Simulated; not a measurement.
**KAsO3: density, localisation and related maps**

```cif
data_structure
_symmetry_space_group_name_H-M 'P 1'
_symmetry_Int_Tables_number 1
_cell_length_a 3.7425
_cell_length_b 3.7425
_cell_length_c 3.7425
_cell_angle_alpha 90.000
_cell_angle_beta 90.000
_cell_angle_gamma 90.000
_cell_volume 52.42
loop_
_atom_site_label
_atom_site_type_symbol
_atom_site_fract_x
_atom_site_fract_y
_atom_site_fract_z
_atom_site_occupancy
K1 K 0.00000 0.00000 0.00000 1
As1 As 0.50000 0.50000 0.50000 1
O1 O 0.00000 0.50000 0.50000 1
O2 O 0.50000 0.00000 0.50000 1
O3 O 0.50000 0.50000 0.00000 1
```

Space group Pm-3m; a cell that goes back to a database of computed crystals (as listed there, or changed since), not necessarily the ambient phase; started from the KZnF3-221 prototype, which need not be the ambient phase.

The calculation used an electronic-structure code, DFT, r2SCAN+rVV10, plane waves, PAW.

The density is the valence pseudo-density of a PAW calculation; it isn't the true density close to the nuclei.

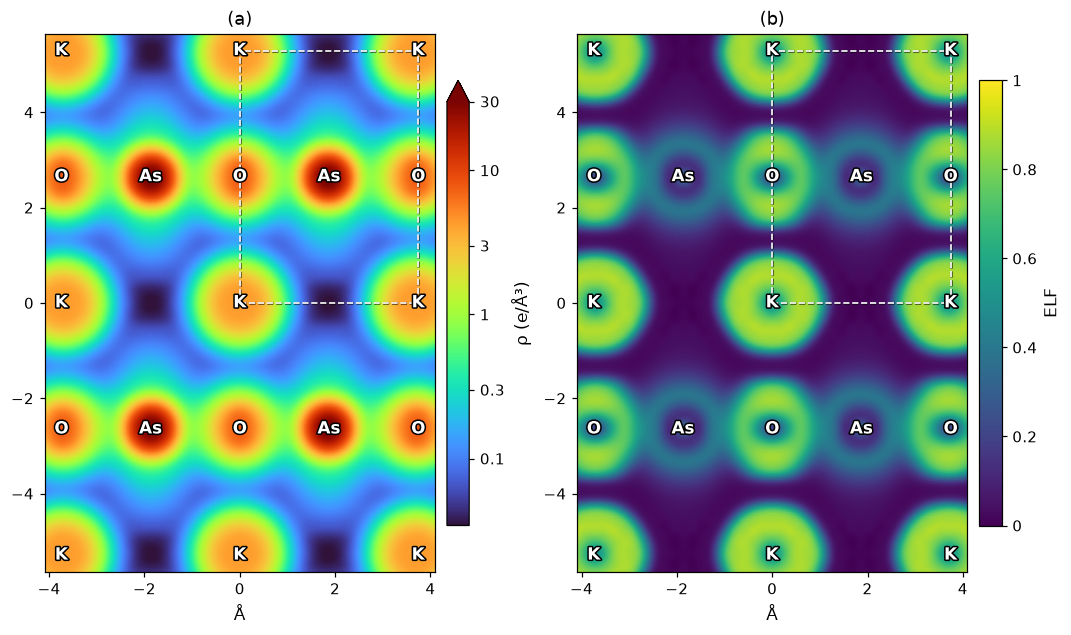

Figure 1. (a) valence charge density (pseudo); (b) ELF on the (101) plane of the conventional cell.

Read the bonding off the picture.

Answer. The section cuts through K, As and O sites.
As–O (1.87 Å): ρ is about 0.88 e/Å³ halfway; the ELF peaks at about 0.75 in the valence shell of O, 0.6 Å from its nucleus, and is about 0.55 at the midpoint.
K–O (2.65 Å): ρ at the midpoint is about 0.15 e/Å³; the ELF is about 0.05 at the midpoint: an ionic contact with no shared pair.
Between the atoms the lowest density in this plane is 0.03 e/Å³.
The features right at K lie inside the PAW spheres, where the map follows smoothed inner orbitals and isn't to be read closely.

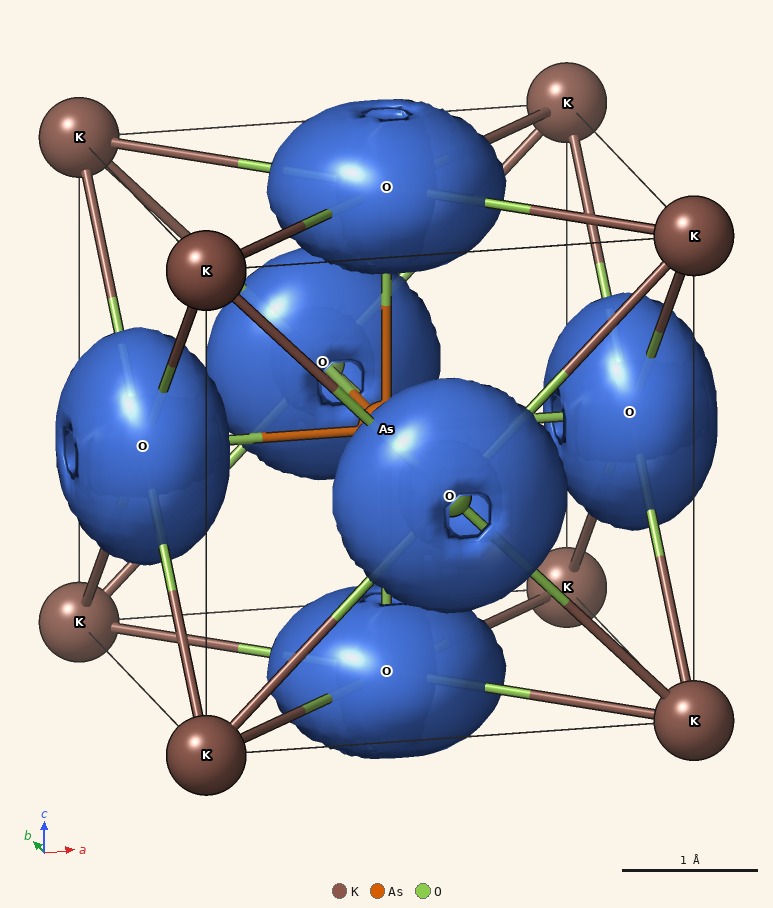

Figure 2. Isosurface of the ELF at 0.75 (blue), seen slightly off an axis. Core shells and regions of very low density are left out. Sticks mark near contacts.

Describe the localisation domains.

Answer. At this value the surface marks out three regions wrapped around O (the valence shell of each), counted in one cell of 5 atoms. Any copies at cell faces, edges or corners count once.

Cost: the r2SCAN+rVV10 single point behind this (5 atoms in its input) took 5.8 s of wall time on 2 threads of Arm Neoverse V2, with a peak memory of 0.51 GiB. Command: `dft run input.yaml --threads 2 --pin off --max-ram 2211MiB --backend cpu --events-out ev --progress --plain --runs-dir out`. The host was shared with other jobs. The program was a development build.
